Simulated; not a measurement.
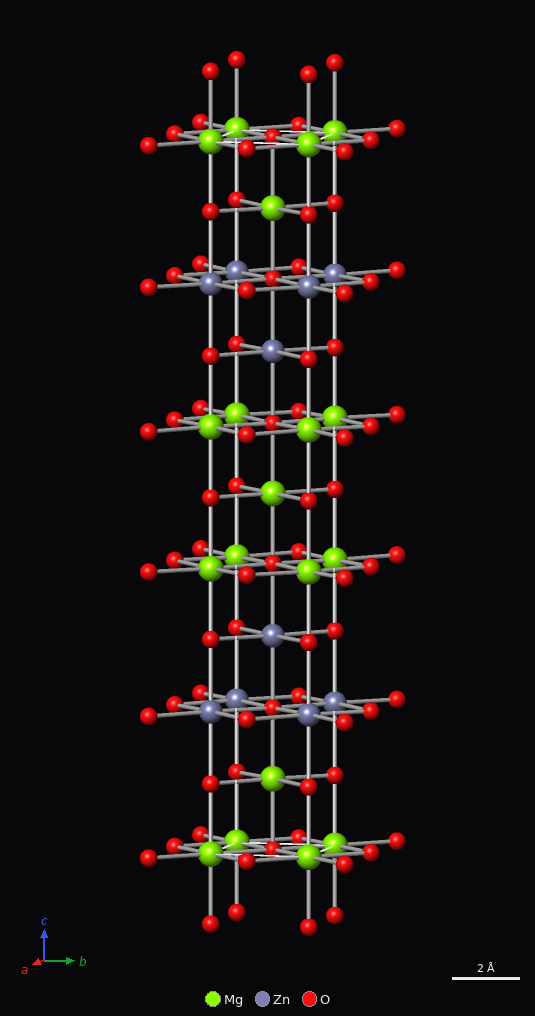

Ball-and-stick drawing of the structure, looking slightly off an axis. Atoms at the boundary of the conventional unit cell (the box) are drawn once for each face, edge or corner they touch. A few atoms beyond the faces are included.

Mg$_{3}$Zn$_{2}$O$_{5}$, space group I4/mmm (No. 139), a = 3.031 Å, b = 3.031 Å, c = 21.441 Å, α = 90.00°, β = 90.00°, γ = 90.00°. The model was built from a structure type filled with these elements by a generator (whether the compound takes this form wasn't checked). Earlier steps of the study, as a rule a relaxation of our own, may have changed the cell and positions, so they can lie some per cent off the listed ones. The program was used for an electronic-structure calculation on it.

This one geometry was computed with an electronic-structure code (DFT, plane waves, PAW) at three levels of theory: r2SCAN, PBEsol and PBE.

Question: Which level gives the highest pressure at this volume, and what does that say about its equilibrium volume?

Answer: Highest: PBE (0.0 GPa), which points to the largest equilibrium volume. Lowest, with the smallest volume: r2SCAN (-6.3 GPa). Levels within 0.5 GPa of each other can't be told apart.

Question: How does the band gap change with the level of theory?

Answer: PBEsol: a gap of 1.97 eV, indirect; PBE: a gap of 2.05 eV, indirect; r2SCAN: a gap of 2.69 eV, indirect.

Question: Collect the results in a table.

Answer:
| level | cutoff (eV) | k-mesh of the run's cell | gap (eV) | pressure (GPa) |
| --- | --- | --- | --- | --- |
| r2SCAN | 500 | 12×12×12 | 2.69 | -6.3 |
| PBEsol | 420 | 12×12×12 | 1.97 | -5.6 |
| PBE | 420 | 12×12×12 | 2.05 | 0.0 |

Gaps are taken on the k-mesh, the band path or extra points of each run.

Wall-clock times with 10 atoms in the input: PBEsol single point, 2.1 min; PBE single point, 2.4 min; r2SCAN single point, 3.7 min. They ran on 4 threads of Intel Xeon at 2.5 GHz (Skylake/Cascade Lake). Launch command: `dft run input.yaml --threads 4 --pin off --max-ram 8192MiB --backend cpu --events-out ev --progress --plain --runs-dir out`. This isn't a like-for-like benchmark. The hosts were shared, so the times are rough. The program was a development build.
